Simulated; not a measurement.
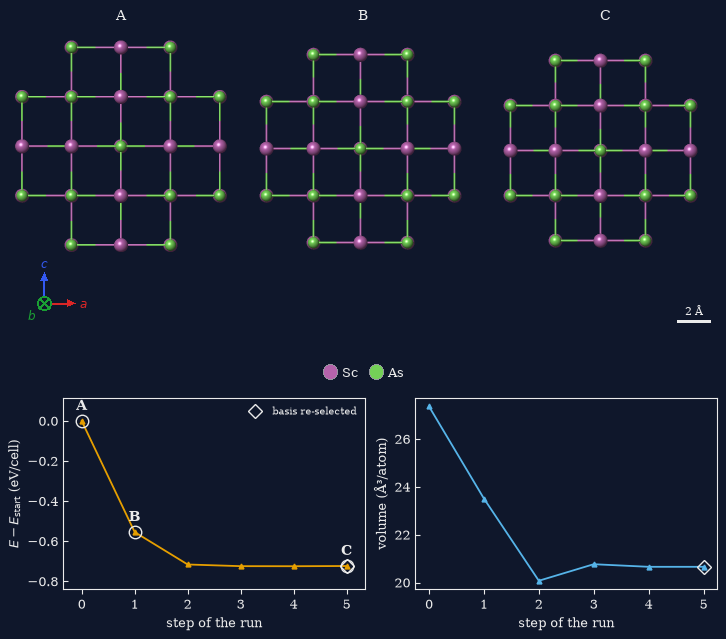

Frames of a relaxation of solid ScAs (built on the rocksalt type), marked on the history of the run. Style: ball-and-stick. Shown: the conventional cell (4 times the calculation's cell), along the b axis. Lengths and directions refer to the drawn axes.

Computed with DFT, PBE, plane waves, PAW. Set-up: plane-wave cutoff 420 eV; k-point mesh 6 × 6 × 6; occupations fermi dirac; smearing width 0.02 eV; no spin polarisation; cell and atoms relaxed; force threshold 0.005 eV/Å.

Q: What happens along the run?

A: The energy falls by 0.723 eV per cell of the calculation in 4 accepted moves (5 points after the start). All forces vanish by symmetry, so only the cell relaxes. Pressure: −13.62 GPa at the start and −0.03 GPa at the end. At 1 point the geometry stayed and the basis and grid were re-selected for the new cell (energy shift of 1.1 meV per cell of the calculation at most each time). The atoms keep their places relative to the cell (all moves are under 0.005 Å). The volume changes by −24.5 %, with a = b = c 6.027 → 5.488 Å (−8.9 %). Among the contacts that change: As–Sc 3.013 → 2.744 Å. The space group stays Fm-3m (No. 225). From step 0 to 1: volume −14.1 %, energy −0.554 eV per cell of the calculation. From step 1 to 5: volume −12.1 %, energy −0.169 eV per cell of the calculation.

Cost: the PBE relaxation behind this (2 atoms in its input) took 3.4 s on 2 threads of Arm Neoverse V1, with a peak memory of 0.32 GiB. Launch command: `dft run input.yaml --threads 2 --pin off --max-ram 2211MiB --backend cpu --events-out ev --progress --plain --runs-dir out`. The host was shared, so the time is rough. The program was a development build.
